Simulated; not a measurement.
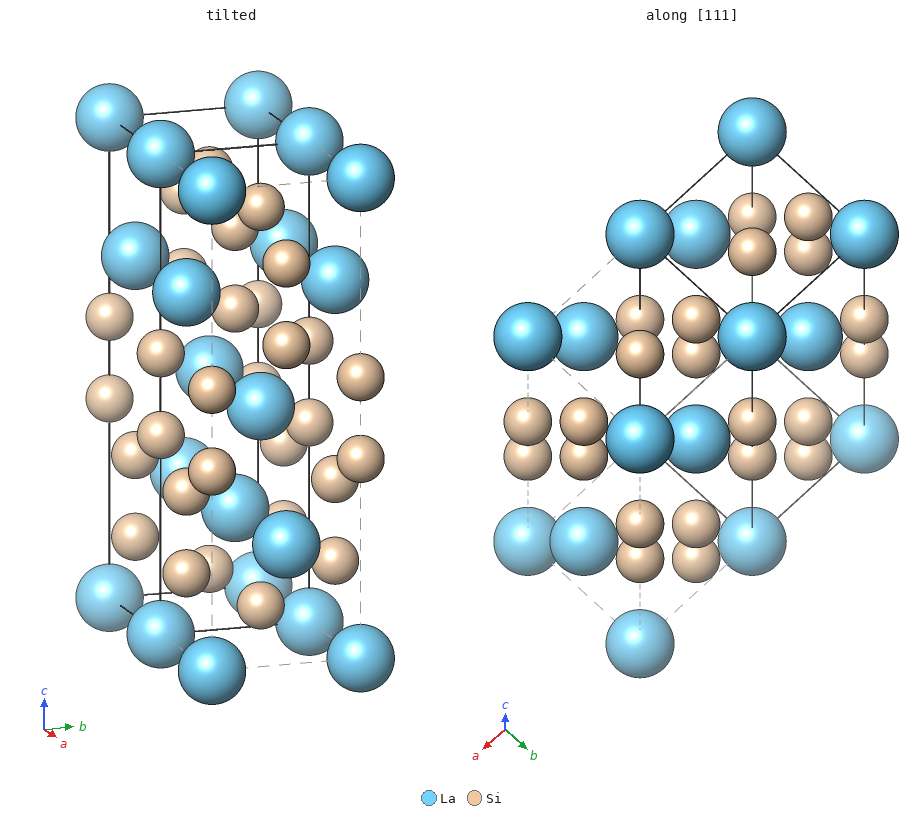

An orthographic spheres-only view of the structure, slightly off an axis and along [111]. A 2×1×1 array of cells is drawn; the conventional unit cell has the solid edges. Cell: a = 4.459 Å, b = 4.459 Å, c = 14.050 Å, α = 90.00°, β = 90.00°, γ = 90.00°.

Characterise what is shown.

Formula: LaSi2. Its lattice is body-centred tetragonal, its space group I4_1/amd (No. 141). One cell contains 4 La, 8 Si, 12 atoms in all. The La atoms are each bonded to twelve Si at about 3.2 to 3.4 Å. Each Si has six La and three Si (about 3.2 to 3.4 Å to La, 2.4 to 2.5 Å to Si).

Its origin is a structure type known for this compound. It was relaxed at fixed volume with DFT PBE, spin-orbit coupling, plane waves, PAW.

At this level of theory the cell isn't at rest (stretched, at -5 GPa), so its distances can differ from those at equilibrium, the more so the softer the solid.

The PBE fixed-volume relaxation with spin-orbit coupling behind this (6 atoms in its input) took 2 min of wall time on 4 threads of Intel Xeon 6975P-C (Granite Rapids), with a peak memory of 1.7 GiB. The host was shared with other jobs. The program was a development build.
